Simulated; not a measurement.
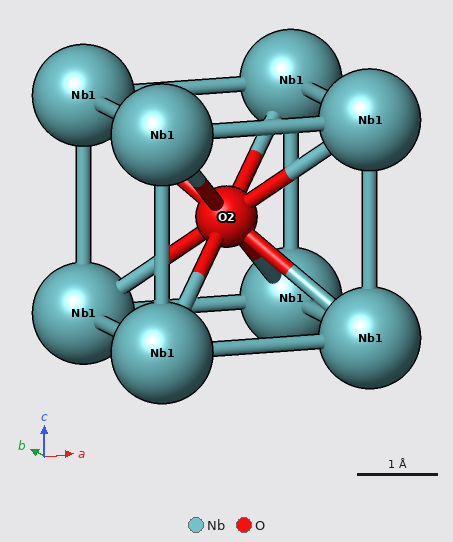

The structure as given in the input (ball-and-stick view of the cell of the calculation, seen slightly off an axis; atoms are numbered from 1 in the order of the input).

# Band-structure calculation, with input and output: NbO

System: NbO (Pm-3m, 2 atoms in the cell).
Method: DFT PBEsol, scalar-relativistic, plane waves, PAW, spin-polarised.

The structure was built on a prototype by a generator; it need not be a known phase. Figures and captions count atoms from 1; the log counts them from 0 in places.

The input:
```yaml
crystal:
  lattice:
    - [2.7756262304, 0.0, 0.0]
    - [0.0, 2.7756262304, 0.0]
    - [0.0, 0.0, 2.7756262304]
  atoms:
    - { symbol: Nb, position: [0.0, 0.0, 0.0], spin: 0.05 }
    - { symbol: O, position: [0.5, 0.5, 0.5] }
basis:
  ecutwfc: 420
  ecutrho_ratio: 4
kpoints:
  mp_grid: { grid: [12, 12, 12] }
  band_path:
    path:
      - [[0.0, 0.0, 0.0], [0.0, 0.5, 0.0], [0.5, 0.5, 0.0], [0.0, 0.0, 0.0], [0.5, 0.5, 0.5], [0.0, 0.5, 0.0]]
      - [[0.5, 0.5, 0.5], [0.5, 0.5, 0.0]]
    npoints: 14
hamiltonian:
  xc: pbesol
scf:
  occupations: { method: gaussian, width: 0.05 }
  lower_state_search: "off"
  n_extra_bands: 11
output:
  forces: true
  stress: true
  eigenvalues: true
  populations: true
  dos: { projected: true, de: 0.02, nscf_kmesh: { grid: [18, 18, 18] } }
  bader: false
  write_density: true
  write_potential: true
  elf: true
  volumetric_format: npy
magnetization:
  spin_polarized: true
checkpoint:
  read: start.run
  write: ck
  compress: false
  write_wavefunctions: false
  write_every: 100000
```

Machine: 4 threads of Intel Xeon @ 2.50GHz (Skylake/Cascade Lake), 189 GiB of memory available, shared host.

Run as:
```bash
dft run input.yaml --threads 4 --pin off --max-ram 4096MiB --backend cpu --events-out ev --progress --plain --runs-dir out
```

The program's output:
```
scf.n_extra_bands = 11 over 10 filled bands (N_el = 19.0): the run solves 21 bands
Engine: dft, x86_64-unknown-linux-gnu
Pseudopotentials: kind: paw
Pseudopotential: Nb, paw, valence charge 13, recommended cutoff 420 eV (normal), Nb.paw
Pseudopotential: O, paw, valence charge 6, recommended cutoff 420 eV (normal), O.paw
Functional definition: PBEsol
  exchange = pbesol_x
  correlation = pbesol_c
Crystal: 2 atoms, lattice volume = 21.384 Å³
Basis set: ecut = 420 eV, 437 PW (Γ), exchange–correlation on 40×40×40 points (8 copies of the dense FFT grid, shifted against one another)
Bands: 21, of which v1, the nominal top of the filled ones, is band 10 counted from 1 (9 counted from 0)
Symmetry: 48 space group operations
Space group: Pm-3m (ITA 221), of the structure as read, at distance tolerance 2.8e-5 Å
Magnetic group: BNS 221.92 (UNI 1594), of the structure as read, at distance tolerance 2.8e-5 Å
k-points: 84 of 1728
Non-local potential: Nb, projectors of the file, l = 0: 3, l = 1: 2, l = 2: 2, l = 3: 1
Non-local potential: O, projectors of the file, l = 0: 2, l = 1: 2, l = 2: 1
PAW form: soft (Blöchl's): semilocal exchange-correlation on the pseudo side does not see the compensation charge
PAW frozen core: Nb, regenerated for the run's functional, and the local potential with it (the file was generated under x = pbe(κ = 0.804, μ = 0.2195149727645171), c = pbe(β = 0.06672455060314922))
PAW frozen core: O, regenerated for the run's functional, and the local potential with it (the file was generated under x = pbe(κ = 0.804, μ = 0.2195149727645171), c = pbe(β = 0.06672455060314922))
PAW one-centre angular grid: Nb, 590 points (default); XC on 64 Gauss nodes
PAW one-centre angular grid: O, 110 points (default); XC on 64 Gauss nodes
Initial density: read from a saved state, or passed on in memory by an earlier SCF of this step, an earlier step, the calling program or the single point that the run made first
Stability of the state it starts from, as read at its close in the collinear treatment: not read negative (Ritz values of 1 − χ₀K, real part plus size of imaginary part, from 0.61 to 0.94, by its mixing steps under the symmetry group of the SCF that read it); its run was given moments
Starting moments: Σ|m| = 0.05 μB on 1 of 2 sites; this step starts from the density that it was given
Initial wavefunctions: pseudopotential atomic-orbital guess
Functional: x = pbesol(κ = 0.804, μ = 0.12345679012345678), c = pbesol(β = 0.046)
iter 1 solved again at ethr=1.95e-7 eV; its pass at ethr=3.10e-3 eV (dr2=3.71e-5 eV) is discarded
SCF iter   1: F=—  HF=-5055.844899 eV  |F-HF|=—  |Δ(HF+E_count)|=         —  Δρ=2.72e-7 (↑2.70e-7 ↓2.72e-7)  dr2=2.73e-11  dr2_m=1.47e-13  M=0.000 μB ∫|m|=0.000 μB  β_m=0.30  ethr=1.95e-7  ⟨swp⟩=3.1  Hψ=25128  notcnv=0
eigensolver tolerance schedule: the retry pair's looser diagonalisation over-reported the residual by 1359174.54 of it (diagonalisation noise at an unbounded share of the residual, at the tolerance the schedule requests for it); recorded, not acted on — ethr = c·dr2/N_el stays at c = 1.0e-1
preconditioner: auto → none  [metal: Δε(μ)=0.050 eV  Ē_g=28.918 eV  σ=0.050 eV  W_gap=0.42  n_scr=6 (ndim 8)  ℏωp=33.1 eV  f_vac=0.000  D(μ)=2.07/eV (n_scr^D=26)]
SCF iter   2: F=-5055.844899 eV  HF=-5055.844899 eV  |F-HF|=7.28e-12  |Δ(HF+E_count)|=   1.78e-8  Δρ=1.14e-7 (↑1.14e-7 ↓1.13e-7)  dr2=7.74e-12  dr2_m=9.41e-14  M=0.000 μB ∫|m|=0.000 μB  ethr=1.00e-12  ⟨swp⟩=8.3  Hψ=15755  notcnv=0
WARN: the starting moments were not kept: the SCF closed with an absolute magnetisation of 1.5e-7 μB, where they sum to 0.05 μB in size (1 site). That is at most 0.1 of that sum. Measured as dr2_m measures the in/out step, that magnetisation stands 1.2e-14 eV from none, at or under the dr2_threshold of 1.0e-7 eV: it is no larger than a step whose dr2_m would equal this threshold. The system may hold no moment; this SCF shows only that its start led to no more than that. This SCF took its magnetisation from a saved state (the deck's checkpoint.read, a session's seed or a resume), or from the single point or search that the run made first, and not from the starting moments. Where the run's atoms have moved since that state, how it is taken is a key of its own (checkpoint.density_extrapolation: follow_atoms, where typed, takes the whole of its magnetisation to them with its atoms, but for some exceptions; the density_extrapolation keyword of a session's seed is the same key). To be rid of a resumed run's state, run its deck in a fresh run directory. To be rid of the state of a single point that the run made first, give starting moments in the input or, where a deck that gives them still makes one, type scf.lower_state_search: off. To try another start, run it without that state.
SCF 1 converged in 2 iterations: F = -5055.844899 eV  dr2 = 7.74e-12
  greatest PAW one-centre occupation: 0.997 electrons in one spin orbital (limit 2), on the Nb atom at site 0 (counted from 0), in its partial waves of l = 0
NSCF: frozen V_eff on 86 k-points
NSCF: frozen V_eff on 220 k-points
SCF converged after 2 iterations
Magnetization: 0.0000 μB (9.5000 up, 9.5000 down)
Absolute magnetization: 0.0000 μB (∫|ρ↑−ρ↓|, with the PAW one-centre terms)
Spin contamination: 0.0000 ħ² per cell (⟨S²⟩ above its minimum at these occupations)
Per-site moments (μB) at R_I (Å): [(2.2676775994956372e-8, 0.9915521661114463), (5.363811625839581e-8, 0.9915521661114463)]
Free energy (F): -5055.844899 eV
Harris-Foulkes:  -5055.844899 eV  (|F-HF|=7.28e-12)
Internal energy: -5055.842310 eV  (E = F + TS)
E sigma→0 (E₀):  -5055.843604 eV
Entropy (-TS):   -0.002589 eV (-1.295 meV/atom)
Fermi energy:    20.410600 eV
--- Per-component energies (eV) ---
  E_band       = -9.538242
  E_kinetic    = 572.434501
  E_local      = -795.392916  (includes V_loc(G=0)·N_el)
  E_nonlocal   = 171.862403
  E_hartree    = 246.423265
  E_xc         = -248.026940
  E_vxc        = -307.058444  (∫ρ·V_xc dr)
  E_paw        = -3170.103241  (= ΣΔE_a)
  E_vpaw       = -144.232542  (= ΣTr[D̂ρ^β])
  E_aug_tail   = 0.002292  (compensation charges beyond the density's cutoff)
  E_ewald      = -1833.265671
  E_core_change = 0.223997  (= ΣΔE_core)
  E_smearing   = -0.002589  (= −TS)
  E_closure    = 0.000000  (closes the sum)
  Σ components = -5055.844899   (vs F -5055.844899, Δ=0.00e0)
--- Forces (eV/Å), atoms counted from 1 ---
  atom   1  Nb     0.00000000     0.00000000    -0.00000000
  atom   2  O      0.00000000     0.00000000     0.00000000
  max |Σ_I F_I| component: 1.26e-29 eV/Å
--- Stress (GPa, compression-positive) ---
        0.002470       0.000000       0.000000
        0.000000       0.002470       0.000000
        0.000000       0.000000       0.002470
  P = ⅓ Tr σ = 0.0025 GPa (0.025 kbar)
--- Band table (eV; the first three rows and the last of 168) ---
  k-point 0 ↑: bands = ["-35.7757", "-11.2850", "-11.2850", "-11.2850", "-1.6172", "14.9778", "14.9778", "14.9778", "15.6911", "15.6911", "20.6393", "23.1076", "23.1076", "23.1076", "37.1442", "37.1442", "38.8472", "38.8472", "38.8472", "40.3288", "40.3288"]
  k-point 1 ↑: bands = ["-35.7651", "-11.3918", "-11.2759", "-11.2759", "-1.5288", "14.3118", "14.9089", "14.9089", "15.7513", "16.3098", "21.0124", "23.0853", "23.0853", "23.1350", "35.8177", "36.9118", "38.6751", "38.6751", "39.0327", "40.6172", "40.6172"]
  k-point 2 ↑: bands = ["-35.7359", "-11.6742", "-11.2509", "-11.2509", "-1.2896", "13.2579", "14.7205", "14.7205", "15.9214", "17.4047", "21.9199", "23.0419", "23.0419", "23.2108", "33.8277", "36.1776", "38.0094", "38.0094", "39.6381", "41.7504", "41.7504"]
  k-point 83 ↓: bands = ["-35.3158", "-12.1782", "-12.1782", "-12.1782", "0.1196", "10.5973", "10.5973", "10.5973", "23.1870", "23.1870", "23.1870", "25.6891", "25.6891", "28.7060", "28.7060", "28.7060", "41.0466", "42.5114", "42.5114", "42.5114", "42.9754"]
--- Löwdin populations: 2 sites ---
  site symbol       q [e]    m [muB]
     0     Nb     12.3513     0.0000
     1      O      6.5778     0.0000
  spilling = 0.003733 (of n_electrons = 19.000000)
```

File populations.tsv:
```
# site	symbol	l	j	q_up	q_dn
# orbitals = lowdin
# n_electrons = 19.000000
# spilling = 0.003733
0	Nb	0_4S	-	0.949479	0.949479
0	Nb	0_5S	-	0.215581	0.215581
0	Nb	1_4P	-	2.982579	2.982579
0	Nb	2_4D	-	2.028005	2.028005
1	O	0_2S	-	0.893800	0.893800
1	O	1_2P	-	2.395092	2.395092
```

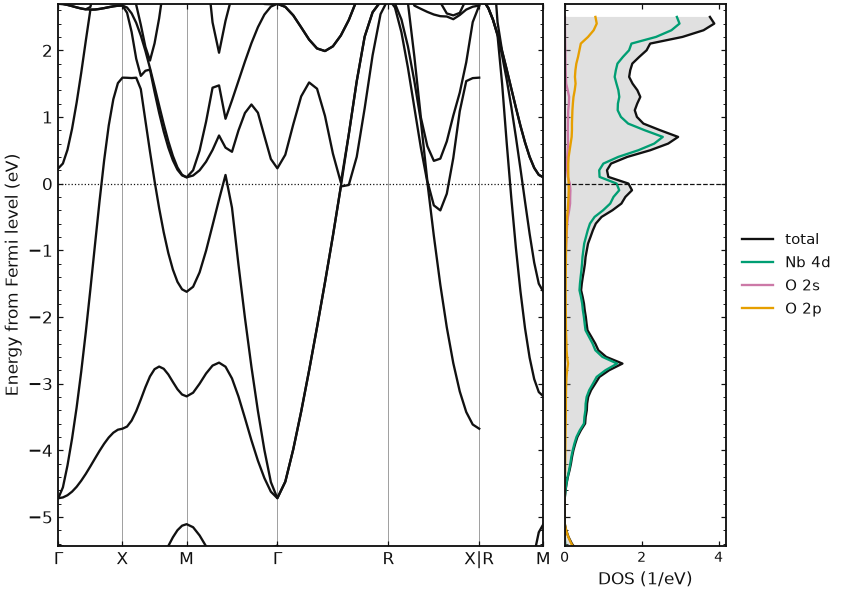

Band structure along Γ–X–M–Γ–R–X|R–M and density of states (projected on Löwdin-orthogonalised atomic shells), with energies from the Fermi level. Bands cross the Fermi level: a metal at this level of theory.

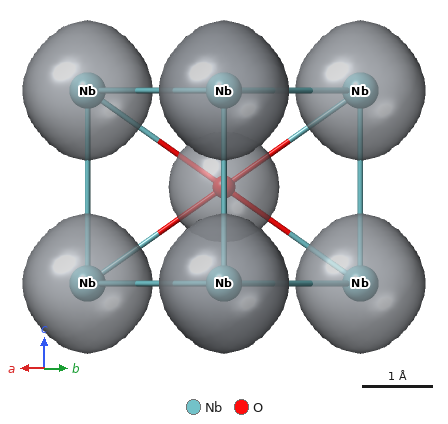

Isosurface of the valence pseudo-density at 0.8 e/Å³ (grey), seen along [110]. Sticks mark near contacts. The outline is the cell set on symmetry axes. At this value the density breaks into separate islands; it holds about 70 % of the electrons treated as valence (semicore included). It is pinched off along the Nb–O (2.40 Å) and Nb–Nb (2.78 Å) contacts. On the grid the lowest density along these lines, outside the cores, is 0.32 e/Å³ (Nb–O, 2.40 Å) and 0.38 e/Å³ (Nb–Nb, 2.78 Å). In a PAW calculation such maps are meaningful between the atoms, not at the nuclei.

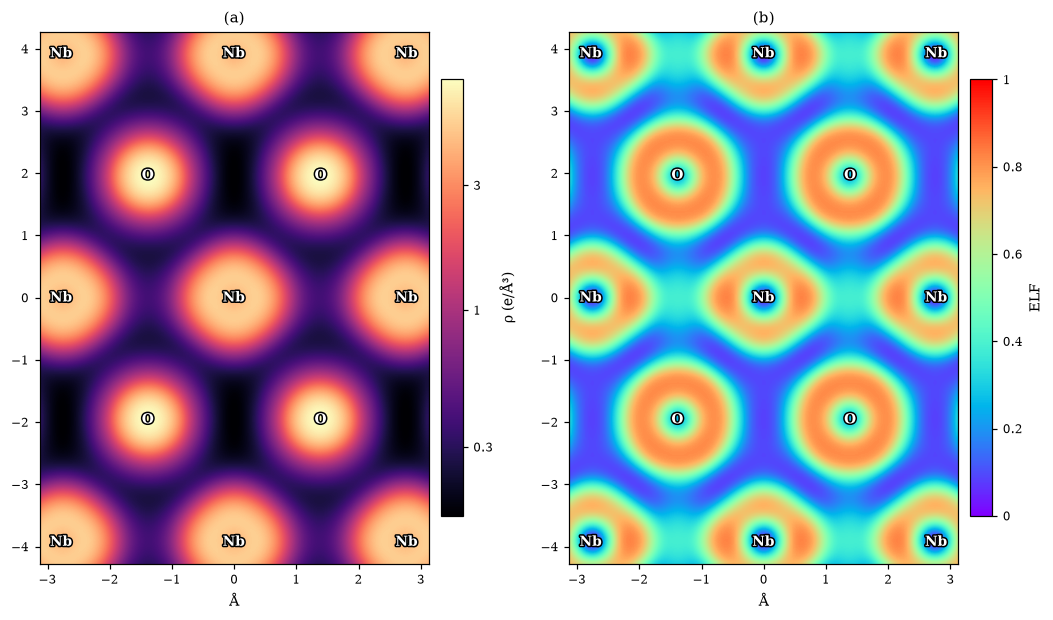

(a) valence electron density; (b) electron localisation function on the (011) plane of the conventional cell. The section cuts through Nb and O sites. Nb–O (2.40 Å): ρ at the midpoint is about 0.32 e/Å³; the ELF is about 0.10 at the midpoint; a polar contact without a shared pair, in a metal. Nb–Nb (2.78 Å): ρ at the midpoint is about 0.38 e/Å³; the ELF is about 0.40 at the midpoint; no shared electron pair. Away from the nuclei the density in this plane falls to 0.16 e/Å³ at its lowest. The strong features right at Nb lie inside the PAW spheres (semicore, d or f shells) and say nothing about bonding.

Key numbers:

| quantity | value |
| --- | --- |
| outcome | converged |
| space group (tolerance 0.01 Å) | Pm-3m (221) |
| electrons treated | 19 |
| free energy | −5055.8449 eV |
| Fermi energy | 20.411 eV |
| gap on the k-point mesh | none (metallic) |
| net moment of the cell | 0.00 μB |
| integrated absolute moment | 0.00 μB |
| pressure | 0.00 GPa |
| largest force (length of the vector) | under 0.001 eV/Å |
| wall time | 12 s (CPU time 25 s) |
| peak memory | 0.37 GiB |

The program warns: some starting moments were not kept.
